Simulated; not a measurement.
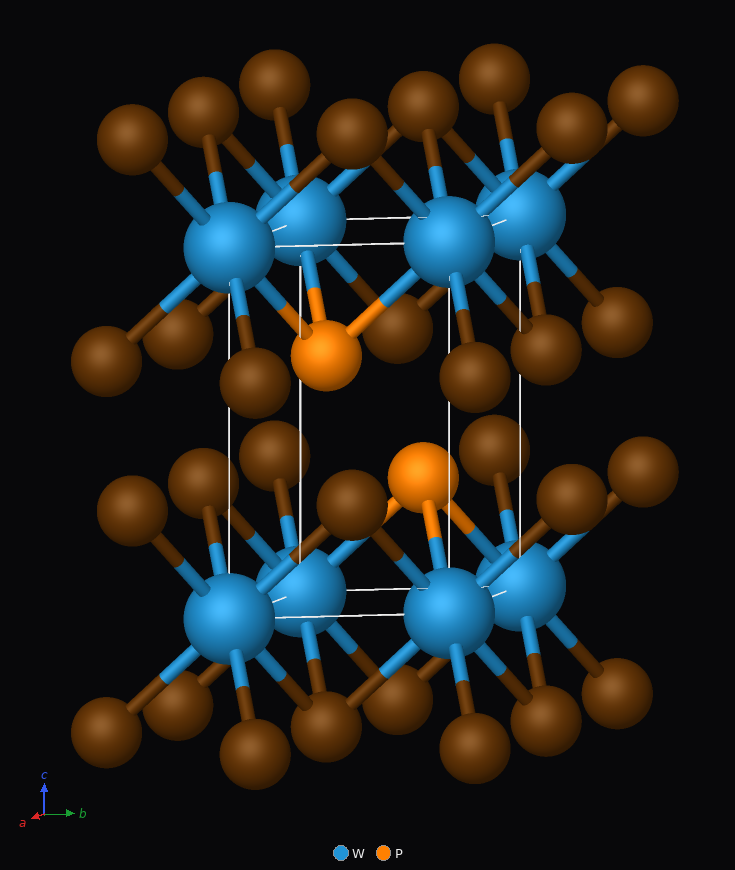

An orthographic ball-and-stick view of the structure, slightly off an axis. The parallelepiped is the conventional unit cell. The bonded neighbours beyond the faces are included, in fainter colours.

P$_{2}$W, space group P-3m1 (No. 164), a = 3.137 Å, b = 3.137 Å, c = 5.234 Å, α = 90.00°, β = 90.00°, γ = 120.00°. The initial geometry was a structure type filled with these elements by a generator (whether the compound takes this form wasn't checked). Earlier steps of the study, as a rule a relaxation of our own, may have changed the cell and positions, so they can lie some per cent off the listed ones. A calculation with the program used it as input.

This one geometry was computed with an electronic-structure code (DFT, plane waves, PAW) at four levels of theory: PBE with spin-orbit coupling, PBEsol, r2SCAN and LDA.

### Which level gives the highest pressure at this volume, and what does that say about its equilibrium volume?

Highest: PBE with spin-orbit coupling (0.0 GPa), which points to the largest equilibrium volume. Lowest, with the smallest volume: LDA (-8.5 GPa). Levels within 0.5 GPa of each other can't be told apart.

### How does the band gap change with the level of theory?

All levels give a metal.

### Collect the results in a table.

| level | cutoff (eV) | k-mesh of the run's cell | gap (eV) | pressure (GPa) |
| --- | --- | --- | --- | --- |
| PBE with spin-orbit coupling | 420 | 12×12×8 | metal | 0.0 |
| PBEsol | 420 | 12×12×8 | metal | -5.7 |
| r2SCAN | 500 | 12×12×8 | metal | -2.0 |
| LDA | 420 | 12×12×8 | metal | -8.5 |

Gaps are taken on the k-mesh, the band path or extra points of each run.

Wall-clock times with 3 atoms in the input: LDA single point, 3.3 s; PBEsol single point, 3.3 s; r2SCAN single point, 7.7 s; PBE single point with spin-orbit coupling, 26 s. They ran on 2 threads of Arm Neoverse V1. Launch command: `dft run input.yaml --threads 2 --pin off --max-ram 2662MiB --backend cpu --events-out ev --progress --plain --runs-dir out`. Each time covers all that its run computed. The hosts were shared with other jobs. The program was a development build.
